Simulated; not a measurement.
## Geometry relaxation of InAs (part 2 of 2)

Continued. System: InAs (F-43m, 2 atoms in the cell). Method: DFT, HSE06, plane waves, PAW, no spin polarisation; cutoff 420 eV, 4×4×4 k-mesh, Fermi–Dirac smearing of 0.02 eV. The structure was built on a prototype by a generator. The geometry comes from this level: r2SCAN.

Geometry of the input (Å; fractional positions):
```
0.0000  3.0546  3.0546
3.0546  0.0000  3.0546
3.0546  3.0546  0.0000
In 0.0000  0.0000  0.0000
As 0.2500  0.2500  0.2500
```

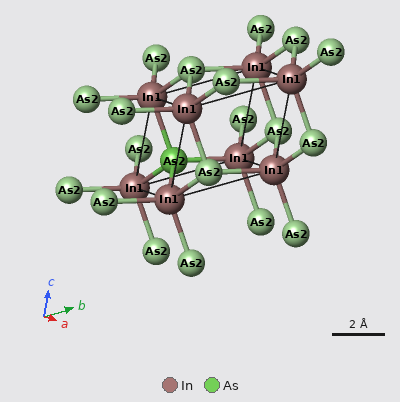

The geometry at step 1 of the log (ball-and-stick view of the cell of the calculation, seen slightly off an axis; neighbours outside the cell are drawn fainter; atoms are numbered from 1 in the order of the input).

### Output, continued
```
SCF iter   1: F=—  HF=-10459.546612 eV  |F-HF|=—  |Δ(HF+E_count)|=         —  Δρ=3.60e-5  dr2=4.81e-7  ethr=9.41e-8  ⟨swp⟩=3.5  Hψ=326  notcnv=0
preconditioner: auto → none  [insulator: Δε(μ)=0.385 eV  Ē_g=16.524 eV  σ=0.020 eV  W_gap=1.00  n_scr=14 (ndim 8)  ℏωp=20.8 eV  f_vac=0.114  D(μ)=0.00/eV (n_scr^D=0)]
SCF iter   2: F=—  HF=-10459.546612 eV  |F-HF|=—  |Δ(HF+E_count)|=   2.00e-7  Δρ=6.25e-6  dr2=1.76e-8  ethr=1.70e-9  ⟨swp⟩=4.0  Hψ=446  notcnv=0
SCF iter   3: F=—  HF=-10459.546612 eV  |F-HF|=—  |Δ(HF+E_count)|=   1.29e-8  Δρ=1.88e-6  dr2=3.08e-9  ethr=4.15e-11  ⟨swp⟩=4.0  Hψ=416  notcnv=0
SCF iter   4: F=—  HF=-10459.546612 eV  |F-HF|=—  |Δ(HF+E_count)|=   3.09e-8  Δρ=2.59e-6  dr2=2.10e-9  ethr=3.55e-12  ⟨swp⟩=4.1  Hψ=441  notcnv=0
SCF iter   5: F=—  HF=-10459.546612 eV  |F-HF|=—  |Δ(HF+E_count)|=  4.47e-10  Δρ=9.31e-7  dr2=2.54e-10  ethr=3.55e-12  ⟨swp⟩=3.1  Hψ=302  notcnv=0
SCF iter   6: F=—  HF=-10459.546612 eV  |F-HF|=—  |Δ(HF+E_count)|=  1.80e-10  Δρ=3.25e-7  dr2=4.35e-11  ethr=1.00e-12  ⟨swp⟩=3.0  Hψ=306  notcnv=0
SCF iter   7: F=—  HF=-10459.546612 eV  |F-HF|=—  |Δ(HF+E_count)|=  3.64e-11  Δρ=5.15e-8  dr2=3.30e-11  ethr=1.00e-12  ⟨swp⟩=2.0  Hψ=257  notcnv=0
SCF iter   8: F=-10459.546612 eV  HF=-10459.546612 eV  |F-HF|=1.09e-11  |Δ(HF+E_count)|=  3.35e-10  Δρ=2.08e-7  dr2=1.34e-11  ethr=1.00e-12  ⟨swp⟩=3.2  Hψ=299  notcnv=0
SCF 6 converged in 8 iterations: F = -10459.546612 eV  dr2 = 1.34e-11
  Residual-converged pass: ⟨swp⟩=4.2  Hψ=481  notcnv=0  max |occ|·‖R‖ = 8.8e-9 eV (tolerance 1.0e-8 eV)  dr2=1.44e-11  dr2_onsite=2.88e-12  max |Δocc| = 4.4e-16
hybrid outer 2: dexx = +4.471e-8 eV, tail = 6.26e-9 eV, Δε = 1.01e-3 eV (about 4.44e-5 eV left of the loop's levels)
Exchange kernel: α = 0.2500, screened, ω = 0.2079 Å⁻¹, Wigner–Seitz truncation, v(0) = 1035.8134 eV·Å³, q-mesh 4×4×4, nearest image of the exchange supercell L = 17.29 Å, pair-density grid 18×18×18, without the augmentation charges, whose exchange is taken in its separable form by FFT convolution over the k-point mesh (sized by the pseudopotential files, 24×24×24 at the most), smooth part of the exact exchange by density-matrix convolution
Frozen-core exchange: fock
SCF iter   1: F=—  HF=-10459.546612 eV  |F-HF|=—  |Δ(HF+E_count)|=         —  Δρ=6.05e-7  dr2=1.66e-10  ethr=1.12e-10  ⟨swp⟩=5.5  Hψ=356  notcnv=0
preconditioner: auto → none  [insulator: Δε(μ)=0.386 eV  Ē_g=16.524 eV  σ=0.020 eV  W_gap=1.00  n_scr=14 (ndim 8)  ℏωp=20.8 eV  f_vac=0.114  D(μ)=0.00/eV (n_scr^D=0)]
SCF iter   2: F=-10459.546612 eV  HF=-10459.546612 eV  |F-HF|=0.00e0  |Δ(HF+E_count)|=  2.91e-11  Δρ=6.78e-8  dr2=1.98e-12  ethr=1.00e-12  ⟨swp⟩=3.8  Hψ=349  notcnv=0
SCF 7 converged in 2 iterations: F = -10459.546612 eV  dr2 = 1.98e-12
  Residual-converged pass: ⟨swp⟩=5.0  Hψ=460  notcnv=0  max |occ|·‖R‖ = 9.4e-9 eV (tolerance 1.0e-8 eV)  dr2=1.97e-12  dr2_onsite=7.40e-13  max |Δocc| = 8.4e-16
hybrid outer 3: dexx = +7.844e-12 eV, tail = 5.62e-12 eV, Δε = 1.22e-5 eV (about 1.41e-6 eV left of the loop's levels), ΔF = 9.25e-18 eV/Å (tail 1.33e-5)
relax step   2: F+E_penalty+E_count = -10459.54661176 eV  Δ(F+E_penalty+E_count) = +5.887e-6 eV  max|allowed force component| = 1.420e-17 eV/Å  Δτ_max = 0.0000 Å  P = -0.052 GPa  Ω = 57.156 Å³  energy of the carried Pulay correction = -3.170e-5 eV  (14 SCF iters, accepted)
Crystal: 2 atoms, lattice volume = 57.105 Å³
Exchange kernel: α = 0.2500, screened, ω = 0.2079 Å⁻¹, Wigner–Seitz truncation, v(0) = 1035.7866 eV·Å³, q-mesh 4×4×4, nearest image of the exchange supercell L = 17.29 Å, pair-density grid 18×18×18, without the augmentation charges, whose exchange is taken in its separable form by FFT convolution over the k-point mesh (sized by the pseudopotential files, 24×24×24 at the most), smooth part of the exact exchange by density-matrix convolution
Frozen-core exchange: fock
iter 1 solved again at ethr=4.47e-7 eV; its pass at ethr=1.00e-1 eV (dr2=1.25e-4 eV) is discarded
SCF iter   1: F=—  HF=-10459.546466 eV  |F-HF|=—  |Δ(HF+E_count)|=         —  Δρ=1.15e-4  dr2=7.07e-6  ethr=4.47e-7  ⟨swp⟩=4.0  Hψ=686  notcnv=0
preconditioner: auto → none  [insulator: Δε(μ)=0.391 eV  Ē_g=16.532 eV  σ=0.020 eV  W_gap=1.00  n_scr=14 (ndim 8)  ℏωp=20.8 eV  f_vac=0.114  D(μ)=0.00/eV (n_scr^D=0)]
iter 2 solved again at ethr=2.74e-10 eV; its pass at ethr=2.30e-8 eV (dr2=7.69e-8 eV) is discarded
SCF iter   2: F=—  HF=-10459.546461 eV  |F-HF|=—  |Δ(HF+E_count)|=   4.61e-6  Δρ=1.41e-5  dr2=7.82e-6  ethr=2.74e-10  ⟨swp⟩=3.2  Hψ=653  notcnv=0
SCF iter   3: F=—  HF=-10459.546631 eV  |F-HF|=—  |Δ(HF+E_count)|=   1.70e-4  Δρ=9.20e-5  dr2=3.75e-6  ethr=2.74e-10  ⟨swp⟩=5.0  Hψ=556  notcnv=0
SCF iter   4: F=-10459.546628 eV  HF=-10459.546628 eV  |F-HF|=4.62e-9  |Δ(HF+E_count)|=   3.27e-6  Δρ=8.37e-6  dr2=5.80e-8  ethr=2.74e-10  ⟨swp⟩=4.5  Hψ=489  notcnv=0
SCF 8 stopped early in 4 iterations: F = -10459.546628 eV  dr2 = 5.80e-8
hybrid outer 1: dexx = +1.728e-4 eV, tail = 5.72e-7 eV
Exchange kernel: α = 0.2500, screened, ω = 0.2079 Å⁻¹, Wigner–Seitz truncation, v(0) = 1035.7866 eV·Å³, q-mesh 4×4×4, nearest image of the exchange supercell L = 17.29 Å, pair-density grid 18×18×18, without the augmentation charges, whose exchange is taken in its separable form by FFT convolution over the k-point mesh (sized by the pseudopotential files, 24×24×24 at the most), smooth part of the exact exchange by density-matrix convolution
Frozen-core exchange: fock
SCF iter   1: F=—  HF=-10459.546630 eV  |F-HF|=—  |Δ(HF+E_count)|=         —  Δρ=1.18e-5  dr2=5.20e-8  ethr=1.02e-8  ⟨swp⟩=3.5  Hψ=326  notcnv=0
preconditioner: auto → none  [insulator: Δε(μ)=0.391 eV  Ē_g=16.527 eV  σ=0.020 eV  W_gap=1.00  n_scr=14 (ndim 8)  ℏωp=20.8 eV  f_vac=0.114  D(μ)=0.00/eV (n_scr^D=0)]
SCF iter   2: F=—  HF=-10459.546630 eV  |F-HF|=—  |Δ(HF+E_count)|=   2.21e-8  Δρ=2.05e-6  dr2=1.92e-9  ethr=1.83e-10  ⟨swp⟩=4.0  Hψ=445  notcnv=0
SCF iter   3: F=—  HF=-10459.546630 eV  |F-HF|=—  |Δ(HF+E_count)|=   1.39e-9  Δρ=6.26e-7  dr2=3.32e-10  ethr=4.57e-12  ⟨swp⟩=4.0  Hψ=416  notcnv=0
SCF iter   4: F=—  HF=-10459.546630 eV  |F-HF|=—  |Δ(HF+E_count)|=   3.36e-9  Δρ=8.57e-7  dr2=2.29e-10  ethr=1.00e-12  ⟨swp⟩=4.0  Hψ=403  notcnv=0
SCF iter   5: F=—  HF=-10459.546630 eV  |F-HF|=—  |Δ(HF+E_count)|=  5.46e-11  Δρ=3.12e-7  dr2=2.99e-11  ethr=1.00e-12  ⟨swp⟩=2.2  Hψ=260  notcnv=0
SCF iter   6: F=-10459.546630 eV  HF=-10459.546630 eV  |F-HF|=3.64e-12  |Δ(HF+E_count)|=  1.82e-11  Δρ=9.30e-8  dr2=5.57e-12  ethr=1.00e-12  ⟨swp⟩=2.1  Hψ=258  notcnv=0
SCF 9 converged in 6 iterations: F = -10459.546630 eV  dr2 = 5.57e-12
  Residual-converged pass: ⟨swp⟩=4.0  Hψ=478  notcnv=0  max |occ|·‖R‖ = 9.1e-9 eV (tolerance 1.0e-8 eV)  dr2=5.71e-12  dr2_onsite=9.46e-12  max |Δocc| = 5.0e-16
hybrid outer 2: dexx = +4.801e-9 eV, tail = 7.03e-10 eV, Δε = 3.34e-4 eV (about 1.49e-5 eV left of the loop's levels)
Exchange kernel: α = 0.2500, screened, ω = 0.2079 Å⁻¹, Wigner–Seitz truncation, v(0) = 1035.7866 eV·Å³, q-mesh 4×4×4, nearest image of the exchange supercell L = 17.29 Å, pair-density grid 18×18×18, without the augmentation charges, whose exchange is taken in its separable form by FFT convolution over the k-point mesh (sized by the pseudopotential files, 24×24×24 at the most), smooth part of the exact exchange by density-matrix convolution
Frozen-core exchange: fock
SCF iter   1: F=—  HF=-10459.546630 eV  |F-HF|=—  |Δ(HF+E_count)|=         —  Δρ=2.62e-7  dr2=2.18e-11  ethr=1.25e-11  ⟨swp⟩=5.4  Hψ=361  notcnv=0
preconditioner: auto → none  [insulator: Δε(μ)=0.391 eV  Ē_g=16.528 eV  σ=0.020 eV  W_gap=1.00  n_scr=14 (ndim 8)  ℏωp=20.8 eV  f_vac=0.114  D(μ)=0.00/eV (n_scr^D=0)]
SCF iter   2: F=-10459.546630 eV  HF=-10459.546630 eV  |F-HF|=5.46e-12  |Δ(HF+E_count)|=  1.09e-11  Δρ=2.56e-8  dr2=2.55e-13  ethr=1.00e-12  ⟨swp⟩=2.0  Hψ=257  notcnv=0
SCF 10 converged in 2 iterations: F = -10459.546630 eV  dr2 = 2.55e-13
  Residual-converged pass: ⟨swp⟩=4.0  Hψ=478  notcnv=0  max |occ|·‖R‖ = 8.0e-9 eV (tolerance 1.0e-8 eV)  dr2=3.83e-13  dr2_onsite=8.05e-13  max |Δocc| = 1.6e-15
hybrid outer 3: dexx = +1.023e-12 eV, tail = 1.78e-12 eV, Δε = 4.44e-6 eV (about 9.92e-7 eV left of the loop's levels), ΔF = 3.70e-17 eV/Å (tail 7.50e-6)
relax step   3: F+E_penalty+E_count = -10459.54663045 eV  Δ(F+E_penalty+E_count) = -1.869e-5 eV  max|allowed force component| = 3.296e-17 eV/Å  Δτ_max = 0.0000 Å  P = -0.000 GPa  Ω = 57.105 Å³  energy of the carried Pulay correction = -2.127e-5 eV  (12 SCF iters, accepted)
Exchange kernel: α = 0.2500, screened, ω = 0.2079 Å⁻¹, Wigner–Seitz truncation, v(0) = 1035.7866 eV·Å³, q-mesh 4×4×4, nearest image of the exchange supercell L = 17.29 Å, pair-density grid 18×18×18, without the augmentation charges, whose exchange is taken in its separable form by FFT convolution over the k-point mesh (sized by the pseudopotential files, 24×24×24 at the most), smooth part of the exact exchange by density-matrix convolution
Frozen-core exchange: fock
iter 1 solved again at ethr=2.66e-12 eV; its pass at ethr=1.00e-1 eV (dr2=7.46e-10 eV) is discarded
SCF iter   1: F=—  HF=-10459.546655 eV  |F-HF|=—  |Δ(HF+E_count)|=         —  Δρ=2.92e-6  dr2=9.81e-10  ethr=2.66e-12  ⟨swp⟩=17.5  Hψ=1078  notcnv=5  reapply=1
preconditioner: auto → none  [insulator: Δε(μ)=0.391 eV  Ē_g=17.062 eV  σ=0.020 eV  W_gap=1.00  n_scr=14 (ndim 8)  ℏωp=20.8 eV  f_vac=0.114  D(μ)=0.00/eV (n_scr^D=0)]
SCF iter   2: F=—  HF=-10459.546655 eV  |F-HF|=—  |Δ(HF+E_count)|=  3.82e-11  Δρ=1.35e-6  dr2=3.01e-10  ethr=2.66e-12  ⟨swp⟩=3.0  Hψ=348  notcnv=0
SCF iter   3: F=—  HF=-10459.546655 eV  |F-HF|=—  |Δ(HF+E_count)|=  2.36e-10  Δρ=3.62e-7  dr2=5.17e-11  ethr=1.00e-12  ⟨swp⟩=3.0  Hψ=268  notcnv=0
SCF iter   4: F=-10459.546655 eV  HF=-10459.546655 eV  |F-HF|=7.28e-12  |Δ(HF+E_count)|=   1.35e-9  Δρ=1.29e-7  dr2=7.84e-12  ethr=1.00e-12  ⟨swp⟩=6.8  Hψ=410  notcnv=0
SCF 11 converged in 4 iterations: F = -10459.546655 eV  dr2 = 7.84e-12
hybrid outer 1: dexx = +9.833e-9 eV, tail = 1.48e-10 eV
Exchange kernel: α = 0.2500, screened, ω = 0.2079 Å⁻¹, Wigner–Seitz truncation, v(0) = 1035.7866 eV·Å³, q-mesh 4×4×4, nearest image of the exchange supercell L = 17.29 Å, pair-density grid 18×18×18, without the augmentation charges, whose exchange is taken in its separable form by FFT convolution over the k-point mesh (sized by the pseudopotential files, 24×24×24 at the most), smooth part of the exact exchange by density-matrix convolution
Frozen-core exchange: fock
SCF iter   1: F=—  HF=-10459.546655 eV  |F-HF|=—  |Δ(HF+E_count)|=         —  Δρ=1.06e-7  dr2=3.55e-12  ethr=2.65e-12  ⟨swp⟩=16.0  Hψ=614  notcnv=1
SCF iter   2: F=-10459.546655 eV  HF=-10459.546655 eV  |F-HF|=0.00e0  |Δ(HF+E_count)|=  3.64e-12  Δρ=9.18e-9  dr2=1.43e-13  ethr=1.00e-12  ⟨swp⟩=2.0  Hψ=257  notcnv=0
SCF 12 converged in 2 iterations: F = -10459.546655 eV  dr2 = 1.43e-13
  Residual-converged pass: ⟨swp⟩=4.0  Hψ=445  notcnv=0  max |occ|·‖R‖ = 9.1e-9 eV (tolerance 1.0e-8 eV)  dr2=1.54e-13  dr2_onsite=1.42e-14  max |Δocc| = 0.0e0
hybrid outer 2: dexx = +1.279e-12 eV, tail = 3.22e-13 eV, Δε = 8.23e-6 eV (about 4.95e-7 eV left of the loop's levels)
relax step   4: F+E_penalty+E_count = -10459.54665524 eV  Δ(F+E_penalty+E_count) = -2.479e-5 eV  max|allowed force component| = 4.250e-17 eV/Å  Δτ_max = 0.0000 Å  P = -0.000 GPa  Ω = 57.105 Å³  stress off target by 2.66e-4 GPa  SCF on the basis re-selected at this cell (its energy is not comparable with the rows above)  (6 SCF iters)
basis re-selected at this cell: Δ(F+E_penalty+E_count) = -2.479e-5 eV, ΔP = -0.000 GPa vs the last step (what re-selecting the basis moved, of the pressure what is left beyond the Pulay correction that the steps carried, after the strain that the cell walked since its last selection, with what the two solves' SCF thresholds leave and, on support functions, any second-order correction that the steps lacked; it is no measure of the basis error at this ecutwfc). This SCF's stress stands 2.66e-4 GPa from its target on what of the cell is left free (relax.cell.stress_tol is 5.00e-2 GPa) and its largest allowed force component is 4.25e-17 eV/Å (relax.f_tol is 5.00e-3 eV/Å): within both
hybrid SCF converged: 2 outer / 6 inner (+0 warm-up), last move |dexx| = 1.28e-12 eV, tail = 3.22e-13 eV
Stability not checked: this state was not tested for a lower state beside it, because the functional holds exact exchange (a hybrid, or Hartree-Fock), whose exchange loop this test does not read (fock_operator; see scf.lower_state_search)
Free energy (F): -10459.546655 eV
Frozen-core exchange: fock
Harris-Foulkes:  -10459.546655 eV  (|F-HF|=0.00e0)
Internal energy: -10459.546654 eV  (E = F + TS)
E sigma→0 (E₀):  -10459.546655 eV
Entropy (-TS):   -0.000001 eV (-0.001 meV/atom)
Fermi energy:    7.256377 eV
--- Per-component energies (eV) ---
  E_band       = -387.356247
  E_kinetic    = 345.867342
  E_local      = -3321.630624  (includes V_loc(G=0)·N_el)
  E_nonlocal   = -303.411266
  E_hartree    = 1606.262640
  E_xc         = -234.340112
  E_vxc        = -142.329208  (∫ρ·V_xc dr)
  E_exx        = -93.555891  (= α·E_x^exact, valence–valence)
  E_paw        = -5962.476658  (= ΣΔE_a)
  E_vpaw       = 8.733961  (= ΣTr[D̂ρ^β])
  E_aug_tail   = 0.000034  (compensation charges beyond the density's cutoff)
  E_ewald      = -2496.013105
  E_core_change = -0.249015  (= ΣΔE_core)
  E_smearing   = -0.000001  (= −TS)
  E_closure    = 0.000000  (closes the sum)
  Σ components = -10459.546655   (vs F -10459.546655, Δ=0.00e0)
--- Forces (eV/Å), atoms counted from 1 ---
  atom   1  In     0.00000000    -0.00000000    -0.00000000
  atom   2  As    -0.00000000     0.00000000     0.00000000
  max |Σ_I F_I| component: 8.15e-17 eV/Å
--- Stress (GPa, compression-positive) ---
       -0.000266      -0.000000      -0.000000
       -0.000000      -0.000266       0.000000
       -0.000000       0.000000      -0.000266
  P = ⅓ Tr σ = -0.0003 GPa (-0.003 kbar)
--- Band table (eV; the first three rows and the last of 8) ---
  k-point 0: bands = ["-31.2580", "-31.2580", "-31.2580", "-31.2500", "-31.2500", "-9.0994", "-9.0994", "-9.0994", "-8.9768", "-8.9768", "-5.7288", "7.0500", "7.0500", "7.0500", "7.4408", "11.6914"]
  k-point 1: bands = ["-31.2580", "-31.2579", "-31.2579", "-31.2499", "-31.2499", "-9.1480", "-9.0827", "-9.0827", "-8.9760", "-8.9760", "-5.1080", "3.2129", "6.4661", "6.4661", "8.9268", "12.4304"]
  k-point 2: bands = ["-31.2580", "-31.2579", "-31.2579", "-31.2499", "-31.2499", "-9.1934", "-9.0701", "-9.0701", "-8.9708", "-8.9708", "-4.2159", "0.9693", "6.0259", "6.0259", "8.6353", "12.4769"]
  k-point 7: bands = ["-31.2580", "-31.2580", "-31.2577", "-31.2499", "-31.2497", "-9.2261", "-9.0536", "-9.0317", "-8.9908", "-8.9700", "-3.5981", "1.0326", "3.9903", "4.1073", "12.0228", "12.0490"]
  guard bands above this table: 2 of the run's 18 bands. The solve was not asked for them (output.publish_guard_bands: true or output.eigenvalues: true publishes all)
--- Relaxed structure (3 steps of the walk, 3 accepted, 1 SCFs on fresh bases) ---
  F+E_penalty+E_count = -10459.54665524 eV   max|allowed force component| = 4.250e-17 eV/Å   (the final SCF, on the basis selected at the relaxed cell)
  cell:  # Å, volume = 57.1051 Å³
    - [-1.0190744065791182e-33, 3.0564337296765993, 3.0564337296765993]
    - [3.0564337296765993, 4.483927388948119e-33, 3.0564337296765993]
    - [3.0564337296765993, 3.0564337296765993, 8.764039896580414e-33]
  atoms:
    - { symbol: In, position: [-1.5821696914141437e-33, 1.6754316657523787e-33, 1.6872536061614506e-33] }
    - { symbol: As, position: [0.25, 0.25, 0.25] }
```

### File rho_z.tsv
```
# z_ang	rho[e/angstrom^3]
# format = dft-planar-average/11
# lattice	-0.000000000	3.056433730	3.056433730
# lattice	3.056433730	0.000000000	3.056433730
# lattice	3.056433730	3.056433730	0.000000000
# sites	2
# site	49	0.000000000	0.000000000	0.000000000
# site	33	1.528216865	1.528216865	1.528216865
0.000000	8.284143e-1
0.144082	8.287747e-1
0.288163	7.908391e-1
0.432245	7.622308e-1
0.576327	7.956220e-1
0.720408	9.131787e-1
0.864490	1.073646e0
1.008572	1.179648e0
1.152653	1.142837e0
1.296735	9.563781e-1
1.440817	6.980273e-1
1.584898	4.624015e-1
1.728980	2.985671e-1
1.873062	2.037664e-1
2.017143	1.529387e-1
2.161225	1.238720e-1
2.305307	1.045782e-1
2.449388	9.074893e-2
2.593470	8.147451e-2
2.737552	7.662610e-2
2.881633	7.659949e-2
3.025715	8.267962e-2
3.169797	9.760994e-2
3.313878	1.271025e-1
3.457960	1.797877e-1
3.602042	2.633000e-1
3.746123	3.785935e-1
3.890205	5.161172e-1
4.034287	6.553238e-1
4.178368	7.680344e-1
```

### File v_z.tsv
```
# z_ang	v_es[eV]	v_tot[eV]
# format = dft-planar-average/11
# xc	hse06
# density_cutoff_ev	1680
# datasets	In=:simpson_from_first_knot:soft:fock:shift=0	As=:simpson_from_first_knot:soft:fock:shift=0
# lattice	-0.000000000	3.056433730	3.056433730
# lattice	3.056433730	0.000000000	3.056433730
# lattice	3.056433730	3.056433730	0.000000000
# sites	2
# site	49	0.000000000	0.000000000	0.000000000
# site	33	1.528216865	1.528216865	1.528216865
0.000000	3.667754e-1	-9.007049e0
0.144082	-2.496026e-1	-9.823945e0
0.288163	-4.894263e-1	-1.015727e1
0.432245	-1.811063e-1	-9.844017e0
0.576327	6.728040e-1	-8.888758e0
0.720408	1.916298e0	-7.447216e0
0.864490	3.314172e0	-5.778553e0
1.008572	4.610739e0	-4.180257e0
1.152653	5.583211e0	-2.903109e0
1.296735	6.133867e0	-2.038691e0
1.440817	6.391141e0	-1.440154e0
1.584898	6.585746e0	-8.761830e-1
1.728980	6.900556e0	-1.725962e-1
1.873062	7.457687e0	7.728850e-1
2.017143	8.250972e0	1.929046e0
2.161225	9.114026e0	3.117896e0
2.305307	9.800827e0	4.073406e0
2.449388	1.017336e1	4.646081e0
2.593470	1.027616e1	4.883488e0
2.737552	1.017566e1	4.826467e0
2.881633	9.880880e0	4.504036e0
3.025715	9.385190e0	3.972064e0
3.169797	8.616639e0	3.088712e0
3.313878	7.548232e0	1.696949e0
3.457960	6.295630e0	-7.312753e-2
3.602042	5.011759e0	-1.966571e0
3.746123	3.814116e0	-3.784485e0
3.890205	2.768784e0	-5.400969e0
4.034287	1.895206e0	-6.766824e0
4.178368	1.119474e0	-7.947278e0
```

### Trajectory as extended XYZ (Å, eV, eV/Å), 4 frames, from step=1 to step=4
```
2
Lattice="0.0000 3.0546 3.0546 3.0546 0.0000 3.0546 3.0546 3.0546 0.0000" Properties=species:S:1:pos:R:3:forces:R:3 step=1 energy=-10459.54662 pressure_GPa=0.11
In    0.0000    0.0000    0.0000    0.0000   0.0000   0.0000
As    1.5273    1.5273    1.5273    0.0000   0.0000   0.0000
2
Lattice="0.0000 3.0573 3.0573 3.0573 0.0000 3.0573 3.0573 3.0573 0.0000" Properties=species:S:1:pos:R:3:forces:R:3 step=2 energy=-10459.54661 pressure_GPa=-0.05
In    0.0000    0.0000    0.0000    0.0000   0.0000   0.0000
As    1.5287    1.5287    1.5287    0.0000   0.0000   0.0000
2
Lattice="0.0000 3.0564 3.0564 3.0564 0.0000 3.0564 3.0564 3.0564 0.0000" Properties=species:S:1:pos:R:3:forces:R:3 step=3 energy=-10459.54663 pressure_GPa=-0.00
In    0.0000    0.0000    0.0000    0.0000   0.0000   0.0000
As    1.5282    1.5282    1.5282    0.0000   0.0000   0.0000
2
Lattice="0.0000 3.0564 3.0564 3.0564 0.0000 3.0564 3.0564 3.0564 0.0000" Properties=species:S:1:pos:R:3:forces:R:3 step=4 energy=-10459.54666 pressure_GPa=-0.00
In    0.0000    0.0000    0.0000    0.0000   0.0000   0.0000
As    1.5282    1.5282    1.5282    0.0000   0.0000   0.0000
```

### Summary

- outcome: converged
- space group (tolerance 0.01 Å): F-43m (216)
- electrons treated: 28
- free energy: −10459.5467 eV
- Fermi energy: 7.256 eV
- band gap: 0.39 eV
- pressure: 0.00 GPa
- final volume: 57.11 Å³
- largest force (length of the vector) at the end: under 0.001 eV/Å
- final cell: a = 4.322 Å, b = 4.322 Å, c = 4.322 Å, α = 60.00°, β = 60.00°, γ = 60.00°
- hardware: 4 threads of Arm Neoverse V1, 24 GiB of memory available, shared host
- wall time: 23 s (CPU time 82 s)
- peak memory: 0.81 GiB
